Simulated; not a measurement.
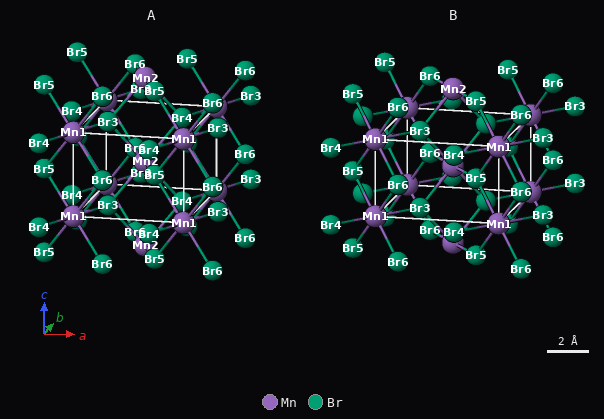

Two geometries of crystalline MnBr2 (built on the marcasite_58 type) (coarse preliminary run), drawn at one scale. One is the start of a relaxation, the other its converged end. A ball-and-stick model of the cell of the calculation, seen slightly off an axis.

These are results of DFT PBE, scalar-relativistic, plane waves, PAW, not measurements. Set-up: plane-wave cutoff 420 eV; k-point mesh 4 × 4 × 4; occupations gaussian; smearing width 0.1 eV; collinear spin; cell and atoms relaxed; force threshold 0.04 eV/Å; at most 70 steps.

Question: Which of the two is the end point?

Answer: Structure B is the relaxed one. Case: marcasite type (Pnnm, No. 58). The energy falls by 1.847 eV per cell of the calculation in 5 accepted moves (6 points after the start). The largest force component goes from 2.1 to 0.017 eV/Å. Pressure: −0.24 GPa at the start and 0.19 GPa at the end. The SCF was repeated once at an unchanged geometry on a basis and grid sized afresh for the cell, which shifted the energy by 2.1 meV per cell of the calculation at most. The largest moves relative to the cell, 0.55 Å, are those of Br3, Br4, Br5 and Br6. Br3 goes along [2 −1 0]. Mn stays in place. The drawn cell changes as follows: a 5.610 → 6.274 Å (+11.8 %), b 6.847 → 6.657 Å (−2.8 %), c 4.275 → 3.929 Å (−8.1 %); the volume changes by −0.1 %. Near-neighbour distances that change, for instance: Br3–Br4 2.796 → 4.079 Å, Mn1–Br5 2.843 → 2.653 Å. Bond angles that change, for instance: Mn1–Br3–Mn2 120.2° → 130.5°. The space group stays Pnnm (No. 58). Cost: 3.2 min on 1 thread of Intel(R) Xeon(R) Platinum 8259CL CPU @ 2.50GHz (Skylake/Cascade Lake), with other jobs on the host, peak memory 0.63 GiB.
